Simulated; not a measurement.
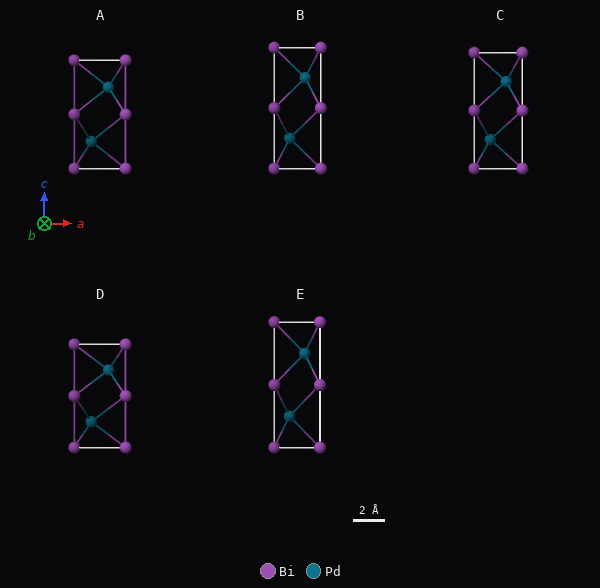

5 geometries from one relaxation of solid BiPd (a generated structure, set up in P6_3/mmc), in shuffled order. Style: ball-and-stick. Shown: the cell of the calculation, along the b axis.

Case: stacking AA.

These are results of an electronic-structure code, DFT PBEsol, scalar-relativistic, plane waves, PAW, not measurements. Settings: plane-wave cutoff 420 eV; k-point mesh 12 × 12 × 6; occupations gaussian; smearing width 0.1 eV; no spin polarisation; cell and atoms relaxed; force threshold 0.01 eV/Å; at most 45 steps.

> Put them in the order of the run, from the start to the converged end.

D, A, C, B, E. They are steps 0, 1, 3, 4, 11, at +63.4 meV per atom, +53.6 meV per atom, +22.4 meV per atom, +12.0 meV per atom relative to the last. No atom moves by more than 0.005 Å relative to the cell. The drawn cell changes as follows: a = b 3.897 → 3.465 Å (−11.1 %), c 6.786 → 8.242 Å (+21.5 %); the volume changes by −4.0 %. Near-neighbour distances that change, for instance: Bi–Bi 3.393 → 4.121 Å, Bi–Pd 2.818 → 2.872 Å. Bond angles that change, for instance: Bi–Pd–Bi 74.0° → 91.7°, Pd–Bi–Pd 92.5° → 105.8°, Pd–Bi–Pd 87.5° → 74.2°. The space group stays P6_3/mmc (No. 194). Over 9 accepted moves (11 points after the start) the energy falls by 63.4 meV per atom. All forces vanish by symmetry, so only the cell relaxes. Pressure: 2.35 GPa at the start and 0.00 GPa at the end. The SCF was repeated twice at an unchanged geometry on a basis and grid sized afresh for the cell, which shifted the energy by 7.8 meV per atom at most.

Timing: a run of the PBEsol cell relaxation behind this (4 atoms in its input) needed 3.1 min of wall time on one thread of Intel Xeon Platinum 8488C (Sapphire Rapids). Launch command: `dft run input.yaml --threads 1 --pin off --max-ram 2560MiB --backend cpu --events-out ev --progress --plain --runs-dir out`. The host was shared, so the time is rough. The program was a development build.
